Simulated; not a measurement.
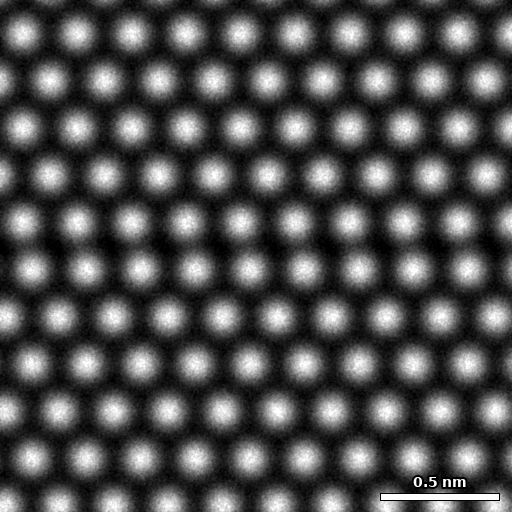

Dark-field STEM-like image of Pt (Fd-3m, No. 227) along [111]. The image is simulated as a sum over atoms of Z^1.7, blurred by a 1.25 Å probe (no channelling). The probe carries 15 % of its weight in a tail 2.5 times as wide. Shot noise was added.

One planar defect was built into the perfect crystal by geometry alone, without relaxation. Host structure: the geometry relaxed with DFT, r2SCAN, plane waves (500 eV) with PAW, scalar-relativistic; the starting structure was generated, so it need not be a known form of this composition.

Where does the periodic pattern break, and how?

A planar fault (a stacking fault) runs horizontally about 11 Å below the top edge. The part above it is shifted along the boundary by 1/3 of the 2.34 Å repeat of the rows (0.8 Å to the right, the same as 1.6 Å to the left); both parts keep the same orientation.

A run of the r2SCAN relaxation behind this (2 atoms in its input) needed 89 s of wall time on 2 threads of Arm Neoverse V2, with a peak memory of 0.58 GiB. The host was shared, so the time is rough. The program was a development build.
